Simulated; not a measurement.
System: Au, space group Im-3m (No. 229).

The given structure:
```cif
data_structure
_symmetry_space_group_name_H-M 'P 1'
_symmetry_Int_Tables_number 1
_cell_length_a 2.8373
_cell_length_b 2.8373
_cell_length_c 2.8373
_cell_angle_alpha 109.471
_cell_angle_beta 109.471
_cell_angle_gamma 109.471
_cell_volume 17.58
loop_
_atom_site_label
_atom_site_type_symbol
_atom_site_fract_x
_atom_site_fract_y
_atom_site_fract_z
_atom_site_occupancy
Au1 Au 0.00000 0.00000 0.00000 1
```

Input of one of the runs behind the figure:
```
crystal:
  lattice:
    - [-1.6159867843, 1.6159867843, 1.6159867843]
    - [1.6159867843, -1.6159867843, 1.6159867843]
    - [1.6159867843, 1.6159867843, -1.6159867843]
  atoms:
    - { symbol: Au, position: [0.0, 0.0, 0.0] }
hamiltonian:
  xc: r2scan
  pseudopotentials:
    kind: paw
    paw:
      Au: "pseudopotentials/Au.paw"
basis:
  ecutwfc: 500
  fft_grid_basis: typed
kpoints:
  mp_grid: { grid: [15, 15, 15], shift: [0, 0, 0] }
magnetization:
  spin_polarized: false
scf:
  occupations: { method: fermi_dirac, width: 0.1 }
  lower_state_search: "off"
output:
  stress: true
```

Command:
```bash
dft run input.yaml --threads 1 --pin off --max-ram 3584MiB --backend cpu --events-out ev --progress --plain --runs-dir out
```

Computed with an electronic-structure code: plane-wave DFT, scalar-relativistic PAW made under PBE with cores redone for the functional, no dispersion; the given relaxed cell is scaled uniformly, energy at zero smearing counts from the unscaled cell, pressure at the given Fermi-Dirac smearing is positive in compression. Level: r2SCAN, no spin polarisation.

| setting | value |
| --- | --- |
| wave cutoff | 500 eV |
| smearing width | 0.1 eV |
| k mesh | 15×15×15 |

V(given) is 17.58 Å³/atom.

Describe the result: the energy change per atom and pressure against V/V(given). The V/V(given) takes the values 0.88, 0.92, 0.96, 1.00, 1.04, 1.08, 1.12.

A third-order Birch–Murnaghan fit gives V0 = 17.63 Å³/atom, B0 = 150 GPa and B′ = 5.9. The energy change per atom is 167 meV at V/V(given) 0.88 and 87 meV at 1.12; the lowest computed point is at V/V(given) 1.00 (0 meV). The pressure falls from 28.65 GPa at V/V(given) 0.88 to −11.98 GPa at 1.12, and changes sign near 1.00.

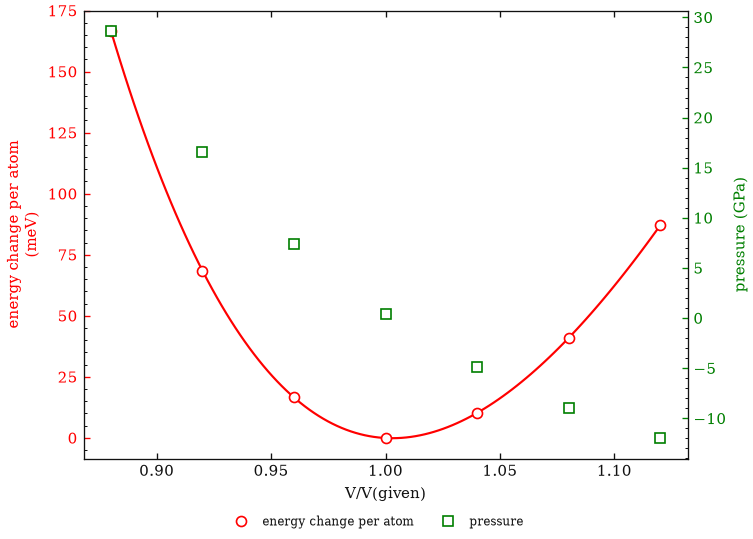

Run times: 7 timed runs behind this (r2SCAN equation of state) took 4.9 to 9.7 s of wall time each (median 5.8 s), on one thread of Intel Xeon Platinum 8259CL (Skylake/Cascade Lake). The hosts were shared, and the program was a development build.
